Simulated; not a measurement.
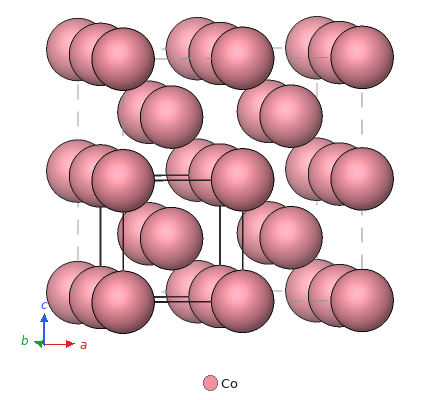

The structure; the drawing may span several cells.

Given this structure, the input geometry of an electronic-structure calculation (not necessarily at equilibrium); the starting structure was generated, so it need not be a known form of this composition, written in its standard cell:

```
Co
1.0
     2.79233    0.00000    0.00000
     0.00000    2.79233    0.00000
     0.00000    0.00000    2.79233
Co
2
Direct
  0.00000 0.00000 0.00000
  0.50000 0.50000 0.50000
```

Q: Predict the [110] zone-axis pattern (200 kV, kinematic, B = 0.5 Å²).

A: The spots form a rectangular net whose two shortest vectors correspond to d = 1.97 Å and 1.40 Å, 90.0° apart. They are 1 -1 0 and 0 0 2. The pattern has symmetry 2mm. The lattice centring (I) removes all reflections that break h + k + l = 2n.

Strongest reflections with d > 0.80 Å, one of each family (|F|² from tabulated Gaussian fits of the electron scattering factors, times a small damping for the curvature of the Ewald sphere):

```
   hkl  d (Å)  I (strongest = 100)
1 -1 0  1.974                  100
 0 0 2  1.396                   48
1 -1 2  1.140                   29
2 -2 0  0.987                   19
2 -2 2  0.806                    9
```

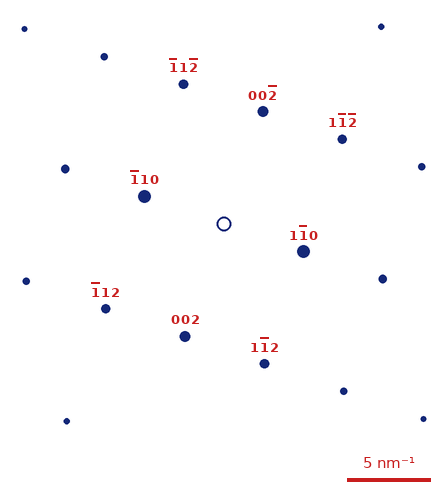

Calculated pattern, seen from the source side with [110] pointing towards the source.

Time and hardware: the run behind this (2 atoms in its input) took 52 s (wall time) on 2 threads of Intel Xeon Platinum 8559C (Emerald Rapids). Launch command: `dft run input.yaml --threads 2 --pin off --max-ram 5120MiB --backend cpu --events-out ev --progress --plain --runs-dir out`. The host was shared with other jobs. The program was a development build.
